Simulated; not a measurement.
# Geometry relaxation, with input and output: LaOF (part 1 of 2)

LaOF (P4/nmm, 6 atoms in the cell), computed with DFT PBEsol, scalar-relativistic, plane waves, PAW, no spin polarisation.

The structure was built on a prototype by a generator; it need not be a known phase. Figures and captions count atoms from 1; the log counts them from 0 in places.

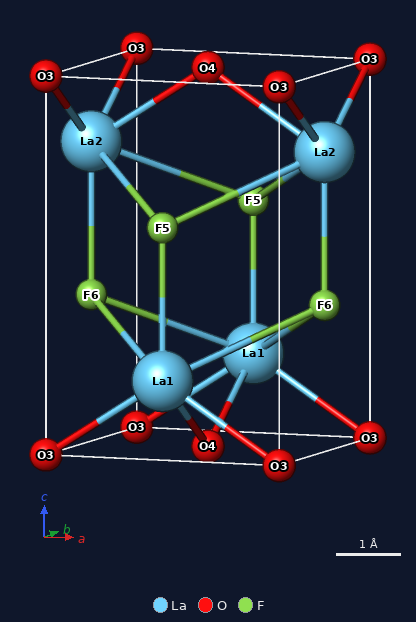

**Figure 1.** The starting structure (ball-and-stick view of the cell of the calculation, seen slightly off an axis; atoms are numbered from 1 in the order of the input).

Results in brief:

```csv
quantity,value
outcome,converged
space group (tolerance 0.01 Å),P4/nmm (129)
electrons treated,48
free energy,−15057.1849 eV
Fermi energy,10.404 eV
gap on the k-point mesh,4.28 eV
pressure,0.01 GPa
final volume,93.26 Å³
largest force (length of the vector) at the end,under 0.001 eV/Å
final cell,"a = 3.951 Å, b = 3.951 Å, c = 5.975 Å, α = 90.00°, β = 90.00°, γ = 90.00°"
hardware,"8 threads of Arm Neoverse V2, 24 GiB of memory available, shared host"
wall time,6.1 s (CPU time 43 s)
peak memory,0.45 GiB
```

Input file:
```yaml
crystal:
  lattice:
    - [3.9381723526, 0.0, 0.0]
    - [0.0, 3.9381723526, 0.0]
    - [0.0, 0.0, 6.0029759413]
  atoms:
    - { symbol: La, position: [0.5, 0.0, 0.2088389806] }
    - { symbol: La, position: [0.0, 0.5, 0.7911610194] }
    - { symbol: O, position: [0.0, 0.0, 0.0] }
    - { symbol: O, position: [0.5, 0.5, 0.0] }
    - { symbol: F, position: [0.5, 0.0, 0.6134583276] }
    - { symbol: F, position: [0.0, 0.5, 0.3865416724] }
basis:
  ecutwfc: 420
kpoints:
  mp_grid: { grid: [6, 6, 4] }
hamiltonian:
  xc: pbesol
scf:
  occupations: { method: gaussian, width: 0.02 }
output:
  forces: true
  stress: true
  eigenvalues: true
  write_density: true
  write_potential: true
  elf: true
  volumetric_format: npy
relax:
  adjacent_minimum: "off"
  f_tol: 0.005
  max_steps: 80
  cell: { stress_tol: 0.05 }
```

Command:
```bash
dft run input.yaml --threads 8 --pin off --max-ram 14336MiB --backend cpu --events-out ev --progress --plain --runs-dir out
```

Output:
```
Engine: dft, aarch64-unknown-linux-gnu
Pseudopotentials: kind: paw
Pseudopotential: La, paw, valence charge 11, recommended cutoff 420 eV (normal), La.paw
Pseudopotential: O, paw, valence charge 6, recommended cutoff 420 eV (normal), O.paw
Pseudopotential: F, paw, valence charge 7, recommended cutoff 420 eV (normal), F.paw
Functional definition: PBEsol
  exchange = pbesol_x
  correlation = pbesol_c
Crystal: 6 atoms, lattice volume = 93.101 Å³
Basis set: ecut = 420 eV, 1813 PW (Γ), exchange–correlation on 54×54×90 points (8 copies of the dense FFT grid, shifted against one another)
Bands: 30, of which v1, the nominal top of the filled ones, is band 24 counted from 1 (23 counted from 0)
Symmetry: 16 space group operations
Space group: P4/nmm (ITA 129), of the structure as read, at distance tolerance 4.5e-5 Å
k-points: 30 of 144
Non-local potential: La, projectors of the file, l = 0: 3, l = 1: 2, l = 2: 2, l = 3: 3
Non-local potential: O, projectors of the file, l = 0: 2, l = 1: 2, l = 2: 1
Non-local potential: F, projectors of the file, l = 0: 2, l = 1: 2, l = 2: 1
PAW form: soft (Blöchl's): semilocal exchange-correlation on the pseudo side does not see the compensation charge
PAW frozen core: La, regenerated for the run's functional, and the local potential with it (the file was generated under x = pbe(κ = 0.804, μ = 0.2195149727645171), c = pbe(β = 0.06672455060314922))
PAW frozen core: O, regenerated for the run's functional, and the local potential with it (the file was generated under x = pbe(κ = 0.804, μ = 0.2195149727645171), c = pbe(β = 0.06672455060314922))
PAW frozen core: F, regenerated for the run's functional, and the local potential with it (the file was generated under x = pbe(κ = 0.804, μ = 0.2195149727645171), c = pbe(β = 0.06672455060314922))
PAW one-centre angular grid: La, 590 points (default); XC on 64 Gauss nodes
PAW one-centre angular grid: O, 110 points (default); XC on 64 Gauss nodes
PAW one-centre angular grid: F, 110 points (default); XC on 64 Gauss nodes
Initial density: superposition of atomic densities (neutral atoms: chi_scale 0, normalization atom), corrected by the library's trained network
Initial wavefunctions: pseudopotential atomic-orbital guess
Functional: x = pbesol(κ = 0.804, μ = 0.12345679012345678), c = pbesol(β = 0.046)
SCF iter   1: F=—  HF=-15057.226395 eV  |F-HF|=—  |Δ(HF+E_count)|=         —  Δρ=1.59e-2  dr2=1.78e-1  ethr=1.77e-3  ⟨swp⟩=6.3  Hψ=4068  notcnv=0
preconditioner: auto → Resta (q_TF=auto, 2.443 Å⁻¹)  ε∞=4.8  [insulator: Δε(μ)=4.085 eV  Ē_g=13.160 eV  σ=0.020 eV  W_gap=1.00  n_scr=20 (ndim 8)  ℏωp=25.5 eV  f_vac=0.029  D(μ)=0.00/eV (n_scr^D=0)  ε∞_Penn≈4.8]
SCF iter   2: F=—  HF=-15057.185776 eV  |F-HF|=—  |Δ(HF+E_count)|=   4.06e-2  Δρ=4.42e-3  dr2=1.21e-2  ethr=3.71e-4  ⟨swp⟩=3.7  Hψ=2143  notcnv=0  defer=31
SCF iter   3: F=—  HF=-15057.183562 eV  |F-HF|=—  |Δ(HF+E_count)|=   2.21e-3  Δρ=1.27e-3  dr2=1.19e-3  ethr=2.52e-5  ⟨swp⟩=3.4  Hψ=1614  notcnv=0  defer=31
SCF iter   4: F=—  HF=-15057.183786 eV  |F-HF|=—  |Δ(HF+E_count)|=   2.24e-4  Δρ=5.85e-4  dr2=2.79e-4  ethr=2.47e-6  ⟨swp⟩=2.9  Hψ=1772  notcnv=0  defer=31
SCF iter   5: F=—  HF=-15057.183755 eV  |F-HF|=—  |Δ(HF+E_count)|=   3.12e-5  Δρ=1.56e-4  dr2=1.94e-5  ethr=5.80e-7  ⟨swp⟩=2.0  Hψ=1454  notcnv=0  defer=31
SCF iter   6: F=—  HF=-15057.183827 eV  |F-HF|=—  |Δ(HF+E_count)|=   7.21e-5  Δρ=3.01e-5  dr2=9.34e-7  ethr=4.03e-8  ⟨swp⟩=2.0  Hψ=1404  notcnv=0  defer=31
SCF iter   7: F=-15057.183828 eV  HF=-15057.183828 eV  |F-HF|=2.43e-8  |Δ(HF+E_count)|=   4.28e-7  Δρ=7.49e-6  dr2=6.83e-8  ethr=2.08e-10  ⟨swp⟩=14.8  Hψ=7287  notcnv=0
SCF 1 converged in 7 iterations: F = -15057.183828 eV  dr2 = 6.83e-8
  greatest PAW one-centre occupation: 0.973 electrons in one spin orbital (limit 2), on the La atom at site 1 (counted from 0), in its partial waves of l = 0
relax step   1: F+E_penalty+E_count = -15057.18382767 eV  Δ(F+E_penalty+E_count) = +0.000e0 eV  max|allowed force component| = 1.509e-3 eV/Å  Δτ_max = 0.0000 Å  P = +0.026 GPa  Ω = 93.101 Å³  (7 SCF iters, dr2 threshold 1.00e-7 eV, accepted)
Crystal: 6 atoms, lattice volume = 93.005 Å³
Basis set: ecut = 420 eV, 1803 PW (Γ), exchange–correlation on 54×54×90 points (8 copies of the dense FFT grid, shifted against one another)
Initial density: handed on by an earlier stage of this run
Initial wavefunctions: those handed on with the density
iter 1 solved again at ethr=8.18e-6 eV; its pass at ethr=3.10e-3 eV (dr2=3.93e-3 eV) is discarded
SCF iter   1: F=—  HF=-15057.185186 eV  |F-HF|=—  |Δ(HF+E_count)|=         —  Δρ=2.78e-3  dr2=3.91e-3  ethr=8.18e-6  ⟨swp⟩=1.9  Hψ=6065  notcnv=0
preconditioner: auto → Resta (q_TF=auto, 2.444 Å⁻¹)  ε∞=4.7  [insulator: Δε(μ)=4.252 eV  Ē_g=13.326 eV  σ=0.020 eV  W_gap=1.00  n_scr=20 (ndim 8)  ℏωp=25.5 eV  f_vac=0.028  D(μ)=0.00/eV (n_scr^D=0)  ε∞_Penn≈4.7]
SCF iter   2: F=—  HF=-15057.183813 eV  |F-HF|=—  |Δ(HF+E_count)|=   1.37e-3  Δρ=1.25e-3  dr2=8.35e-4  ethr=8.14e-6  ⟨swp⟩=2.0  Hψ=1173  notcnv=0
SCF iter   3: F=—  HF=-15057.183493 eV  |F-HF|=—  |Δ(HF+E_count)|=   3.20e-4  Δρ=2.59e-4  dr2=2.91e-5  ethr=1.74e-6  ⟨swp⟩=2.0  Hψ=1489  notcnv=0
SCF iter   4: F=—  HF=-15057.183543 eV  |F-HF|=—  |Δ(HF+E_count)|=   5.02e-5  Δρ=1.13e-4  dr2=6.97e-6  ethr=6.07e-8  ⟨swp⟩=2.0  Hψ=1560  notcnv=0
SCF iter   5: F=—  HF=-15057.183543 eV  |F-HF|=—  |Δ(HF+E_count)|=   3.07e-8  Δρ=5.05e-5  dr2=1.33e-6  ethr=1.45e-8  ⟨swp⟩=2.3  Hψ=1490  notcnv=0
SCF iter   6: F=-15057.183543 eV  HF=-15057.183544 eV  |F-HF|=2.24e-7  |Δ(HF+E_count)|=   2.41e-7  Δρ=2.02e-5  dr2=3.42e-7  ethr=8.23e-10  ⟨swp⟩=12.2  Hψ=7142  notcnv=0
SCF 2 converged in 6 iterations: F = -15057.183543 eV  dr2 = 3.42e-7
relax step   2: F+E_penalty+E_count = -15057.18354333 eV  Δ(F+E_penalty+E_count) = +2.843e-4 eV  max|allowed force component| = 6.906e-2 eV/Å  Δτ_max = 0.0186 Å  P = +0.029 GPa  Ω = 93.005 Å³  energy of the carried Pulay correction = +3.205e-4 eV  (6 SCF iters, dr2 threshold 3.95e-7 eV, rejected (line search))
Crystal: 6 atoms, lattice volume = 93.348 Å³
Basis set: ecut = 420 eV, 1811 PW (Γ), exchange–correlation on 54×54×90 points (8 copies of the dense FFT grid, shifted against one another)
iter 1 solved again at ethr=1.05e-5 eV; its pass at ethr=3.10e-3 eV (dr2=5.04e-3 eV) is discarded
SCF iter   1: F=—  HF=-15057.185803 eV  |F-HF|=—  |Δ(HF+E_count)|=         —  Δρ=3.08e-3  dr2=5.44e-3  ethr=1.05e-5  ⟨swp⟩=2.5  Hψ=5586  notcnv=0
preconditioner: auto → Resta (q_TF=auto, 2.442 Å⁻¹)  ε∞=4.7  [insulator: Δε(μ)=4.337 eV  Ē_g=13.332 eV  σ=0.020 eV  W_gap=1.00  n_scr=20 (ndim 8)  ℏωp=25.5 eV  f_vac=0.030  D(μ)=0.00/eV (n_scr^D=0)  ε∞_Penn≈4.7]
SCF iter   2: F=—  HF=-15057.184000 eV  |F-HF|=—  |Δ(HF+E_count)|=   1.80e-3  Δρ=1.38e-3  dr2=1.10e-3  ethr=1.05e-5  ⟨swp⟩=2.2  Hψ=1328  notcnv=0
SCF iter   3: F=—  HF=-15057.183610 eV  |F-HF|=—  |Δ(HF+E_count)|=   3.90e-4  Δρ=4.55e-4  dr2=1.43e-4  ethr=2.29e-6  ⟨swp⟩=2.6  Hψ=1746  notcnv=0
SCF iter   4: F=—  HF=-15057.183582 eV  |F-HF|=—  |Δ(HF+E_count)|=   2.78e-5  Δρ=1.40e-4  dr2=6.37e-6  ethr=2.97e-7  ⟨swp⟩=2.0  Hψ=1391  notcnv=0
SCF iter   5: F=—  HF=-15057.183644 eV  |F-HF|=—  |Δ(HF+E_count)|=   6.13e-5  Δρ=3.95e-5  dr2=9.52e-7  ethr=1.33e-8  ⟨swp⟩=2.0  Hψ=1495  notcnv=0
SCF iter   6: F=—  HF=-15057.183643 eV  |F-HF|=—  |Δ(HF+E_count)|=   7.41e-7  Δρ=1.15e-5  dr2=9.26e-8  ethr=1.98e-9  ⟨swp⟩=2.0  Hψ=1526  notcnv=0
SCF iter   7: F=—  HF=-15057.183643 eV  |F-HF|=—  |Δ(HF+E_count)|=   1.23e-7  Δρ=3.10e-6  dr2=7.54e-9  ethr=1.93e-10  ⟨swp⟩=2.2  Hψ=1602  notcnv=0
SCF iter   8: F=—  HF=-15057.183643 eV  |F-HF|=—  |Δ(HF+E_count)|=   1.27e-8  Δρ=4.56e-7  dr2=2.76e-10  ethr=1.57e-11  ⟨swp⟩=2.0  Hψ=1481  notcnv=0
SCF iter   9: F=-15057.183643 eV  HF=-15057.183643 eV  |F-HF|=9.09e-12  |Δ(HF+E_count)|=  5.20e-10  Δρ=1.06e-7  dr2=2.11e-11  ethr=1.00e-12  ⟨swp⟩=7.8  Hψ=5084  notcnv=0
SCF 3 converged in 9 iterations: F = -15057.183643 eV  dr2 = 2.11e-11
relax step   3: F+E_penalty+E_count = -15057.18364309 eV  Δ(F+E_penalty+E_count) = +1.846e-4 eV  max|allowed force component| = 8.451e-2 eV/Å  Δτ_max = 0.0054 Å  P = +0.058 GPa  Ω = 93.348 Å³  energy of the carried Pulay correction = -8.526e-4 eV  (9 SCF iters, accepted)
Crystal: 6 atoms, lattice volume = 93.173 Å³
iter 1 solved again at ethr=6.62e-7 eV; its pass at ethr=3.10e-3 eV (dr2=3.18e-4 eV) is discarded
SCF iter   1: F=—  HF=-15057.184559 eV  |F-HF|=—  |Δ(HF+E_count)|=         —  Δρ=6.82e-4  dr2=3.54e-4  ethr=6.62e-7  ⟨swp⟩=2.6  Hψ=5529  notcnv=0
preconditioner: auto → Resta (q_TF=auto, 2.443 Å⁻¹)  ε∞=4.7  [insulator: Δε(μ)=4.272 eV  Ē_g=13.328 eV  σ=0.020 eV  W_gap=1.00  n_scr=20 (ndim 8)  ℏωp=25.5 eV  f_vac=0.028  D(μ)=0.00/eV (n_scr^D=0)  ε∞_Penn≈4.7]
SCF iter   2: F=—  HF=-15057.184524 eV  |F-HF|=—  |Δ(HF+E_count)|=   3.58e-5  Δρ=3.30e-4  dr2=7.32e-5  ethr=6.62e-7  ⟨swp⟩=2.2  Hψ=1332  notcnv=0
SCF iter   3: F=—  HF=-15057.184506 eV  |F-HF|=—  |Δ(HF+E_count)|=   1.78e-5  Δρ=1.50e-4  dr2=1.80e-5  ethr=1.52e-7  ⟨swp⟩=2.0  Hψ=1560  notcnv=0
SCF iter   4: F=—  HF=-15057.184503 eV  |F-HF|=—  |Δ(HF+E_count)|=   2.67e-6  Δρ=3.88e-5  dr2=1.25e-6  ethr=3.75e-8  ⟨swp⟩=2.0  Hψ=1267  notcnv=0
SCF iter   5: F=—  HF=-15057.184504 eV  |F-HF|=—  |Δ(HF+E_count)|=   7.05e-7  Δρ=2.89e-5  dr2=5.37e-7  ethr=9.30e-10  ⟨swp⟩=12.5  Hψ=7254  notcnv=0
SCF iter   6: F=-15057.184504 eV  HF=-15057.184504 eV  |F-HF|=1.94e-8  |Δ(HF+E_count)|=   4.49e-8  Δρ=5.74e-6  dr2=3.20e-8  ethr=9.30e-10  ⟨swp⟩=8.2  Hψ=5991  notcnv=0
SCF 4 converged in 6 iterations: F = -15057.184504 eV  dr2 = 3.20e-8
relax step   4: F+E_penalty+E_count = -15057.18450395 eV  Δ(F+E_penalty+E_count) = -8.609e-4 eV  max|allowed force component| = 9.253e-3 eV/Å  Δτ_max = 0.0041 Å  P = +0.110 GPa  Ω = 93.173 Å³  energy of the carried Pulay correction = -2.527e-4 eV  (6 SCF iters, dr2 threshold 4.46e-7 eV, accepted)
Crystal: 6 atoms, lattice volume = 93.232 Å³
iter 1 solved again at ethr=2.88e-8 eV; its pass at ethr=3.10e-3 eV (dr2=1.38e-5 eV) is discarded
SCF iter   1: F=—  HF=-15057.184286 eV  |F-HF|=—  |Δ(HF+E_count)|=         —  Δρ=1.10e-4  dr2=1.46e-5  ethr=2.88e-8  ⟨swp⟩=2.5  Hψ=5734  notcnv=0
preconditioner: auto → Resta (q_TF=auto, 2.443 Å⁻¹)  ε∞=4.7  [insulator: Δε(μ)=4.284 eV  Ē_g=13.331 eV  σ=0.020 eV  W_gap=1.00  n_scr=20 (ndim 8)  ℏωp=25.5 eV  f_vac=0.028  D(μ)=0.00/eV (n_scr^D=0)  ε∞_Penn≈4.7]
SCF iter   2: F=—  HF=-15057.184343 eV  |F-HF|=—  |Δ(HF+E_count)|=   5.69e-5  Δρ=6.63e-5  dr2=3.34e-6  ethr=2.88e-8  ⟨swp⟩=2.1  Hψ=1340  notcnv=0
SCF iter   3: F=—  HF=-15057.184342 eV  |F-HF|=—  |Δ(HF+E_count)|=   7.43e-7  Δρ=2.64e-5  dr2=1.16e-6  ethr=6.97e-9  ⟨swp⟩=2.0  Hψ=1369  notcnv=0
SCF iter   4: F=-15057.184342 eV  HF=-15057.184342 eV  |F-HF|=8.50e-9  |Δ(HF+E_count)|=   2.07e-7  Δρ=7.77e-6  dr2=6.07e-8  ethr=1.53e-10  ⟨swp⟩=8.0  Hψ=6531  notcnv=0
SCF 5 converged in 4 iterations: F = -15057.184342 eV  dr2 = 6.07e-8
relax step   5: F+E_penalty+E_count = -15057.18434218 eV  Δ(F+E_penalty+E_count) = +1.618e-4 eV  max|allowed force component| = 5.402e-3 eV/Å  Δτ_max = 0.0007 Å  P = +0.045 GPa  Ω = 93.232 Å³  energy of the carried Pulay correction = -4.558e-4 eV  (4 SCF iters, dr2 threshold 7.33e-8 eV, accepted)
Crystal: 6 atoms, lattice volume = 93.264 Å³
iter 1 solved again at ethr=1.27e-8 eV; its pass at ethr=3.10e-3 eV (dr2=6.12e-6 eV) is discarded
SCF iter   1: F=—  HF=-15057.184178 eV  |F-HF|=—  |Δ(HF+E_count)|=         —  Δρ=6.50e-5  dr2=6.11e-6  ethr=1.27e-8  ⟨swp⟩=2.8  Hψ=5612  notcnv=0
preconditioner: auto → Resta (q_TF=auto, 2.442 Å⁻¹)  ε∞=4.7  [insulator: Δε(μ)=4.282 eV  Ē_g=13.328 eV  σ=0.020 eV  W_gap=1.00  n_scr=20 (ndim 8)  ℏωp=25.5 eV  f_vac=0.028  D(μ)=0.00/eV (n_scr^D=0)  ε∞_Penn≈4.7]
SCF iter   2: F=—  HF=-15057.184238 eV  |F-HF|=—  |Δ(HF+E_count)|=   6.03e-5  Δρ=3.17e-5  dr2=9.16e-7  ethr=1.27e-8  ⟨swp⟩=2.0  Hψ=1260  notcnv=0
SCF iter   3: F=—  HF=-15057.184237 eV  |F-HF|=—  |Δ(HF+E_count)|=   9.20e-7  Δρ=1.25e-5  dr2=3.96e-7  ethr=1.91e-9  ⟨swp⟩=3.0  Hψ=1554  notcnv=0
SCF iter   4: F=—  HF=-15057.184237 eV  |F-HF|=—  |Δ(HF+E_count)|=   9.42e-8  Δρ=6.10e-6  dr2=3.25e-8  ethr=8.24e-10  ⟨swp⟩=2.0  Hψ=1404  notcnv=0
SCF iter   5: F=—  HF=-15057.184237 eV  |F-HF|=—  |Δ(HF+E_count)|=  9.68e-10  Δρ=3.04e-6  dr2=8.00e-9  ethr=6.76e-11  ⟨swp⟩=2.0  Hψ=1539  notcnv=0
SCF iter   6: F=-15057.184237 eV  HF=-15057.184237 eV  |F-HF|=5.69e-10  |Δ(HF+E_count)|=   1.01e-9  Δρ=6.70e-7  dr2=4.09e-10  ethr=3.80e-12  ⟨swp⟩=5.3  Hψ=5301  notcnv=0
SCF 6 converged in 6 iterations: F = -15057.184237 eV  dr2 = 4.09e-10
relax step   6: F+E_penalty+E_count = -15057.18423711 eV  Δ(F+E_penalty+E_count) = +1.051e-4 eV  max|allowed force component| = 2.869e-4 eV/Å  Δτ_max = 0.0001 Å  P = -0.001 GPa  Ω = 93.264 Å³  energy of the carried Pulay correction = -5.657e-4 eV  (6 SCF iters, dr2 threshold 1.82e-9 eV, accepted)
Basis set: ecut = 420 eV, 1811 PW (Γ), exchange–correlation on 54×54×80 points (8 copies of the dense FFT grid, shifted against one another)
Initial wavefunctions: pseudopotential atomic-orbital guess (no wavefunctions were taken with the density)
iter 1 solved again at ethr=6.08e-8 eV; its pass at ethr=3.10e-3 eV (dr2=2.92e-5 eV) is discarded
```
